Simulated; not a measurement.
Consider NiCl$_{2}$.

```cif
data_structure
_symmetry_space_group_name_H-M 'P 1'
_symmetry_Int_Tables_number 1
_cell_length_a 8.0540
_cell_length_b 8.0540
_cell_length_c 3.5512
_cell_angle_alpha 90.000
_cell_angle_beta 90.000
_cell_angle_gamma 90.000
_cell_volume 230.35
loop_
_atom_site_label
_atom_site_type_symbol
_atom_site_fract_x
_atom_site_fract_y
_atom_site_fract_z
_atom_site_occupancy
Ni1 Ni 0.00000 0.00000 0.00000 1
Ni2 Ni 0.50000 0.50000 0.00000 1
Ni3 Ni 0.00000 0.50000 0.50000 1
Ni4 Ni 0.50000 0.00000 0.50000 1
Cl1 Cl 0.30522 0.00000 0.00000 1
Cl2 Cl 0.80522 0.50000 0.00000 1
Cl3 Cl 0.19478 0.50000 0.00000 1
Cl4 Cl 0.69478 0.00000 0.00000 1
Cl5 Cl 0.00000 0.19478 0.50000 1
Cl6 Cl 0.50000 0.69478 0.50000 1
Cl7 Cl 0.00000 0.80522 0.50000 1
Cl8 Cl 0.50000 0.30522 0.50000 1
```

Space group P4₂/mnm; started from the rutile prototype, which need not be the ambient phase; spin-polarised.

Level of theory: DFT PBE, scalar-relativistic, plane waves, PAW.

What will maps of the valence pseudo-density, electron localisation function and spin density show?

Answer. Ni–Cl (2.37 Å): ρ at the midpoint is about 0.44 e/Å³; the ELF peaks at about 0.85 in the valence shell of Cl, 0.8 Å from its nucleus, and is about 0.40 at the midpoint.
Ni–Cl (2.46 Å): ρ at the midpoint is about 0.36 e/Å³, with its minimum of 0.32 e/Å³ about 1.1 Å from Ni; the ELF peaks at about 0.85 in the valence shell of Cl, 0.7 Å from its nucleus, and is about 0.35 at the midpoint.
The largest spin moments sit on Ni: +1.3 μB (×2) and −1.3 μB (×2) in one cell of 12 atoms, with smaller moments on Cl (±0.06 μB): antiferromagnetic in this solution, which needn't be the ground state, with nearest magnetic neighbours parallel and the sign changing further off. The cell of the calculation (6 atoms) carries 0.0 μB of net spin moment.

Does the calculation make it a metal, or give it a gap?

Answer. It is gapped, with a Kohn–Sham gap of 0.40 eV at the computed k-points (the band edges may lie off the mesh, which would make the gap smaller).

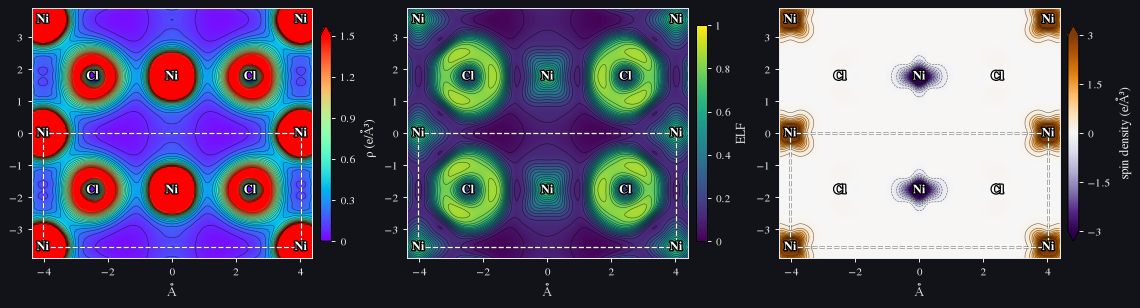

Computed valence pseudo-density, electron localisation function and spin density on the (100) plane of the cell of the magnetic structure, in this order. 

In a PAW calculation such maps are meaningful between the atoms, not at the nuclei.

The PBE cell relaxation behind this (6 atoms in its input) took 4.2 min (wall time) on one thread of Arm Neoverse V1, with a peak memory of 0.75 GiB. The command was `dft run input.yaml --threads 1 --pin off --max-ram 2560MiB --backend cpu --events-out ev --progress --plain --runs-dir out`. The host was shared, and the program was a development build.
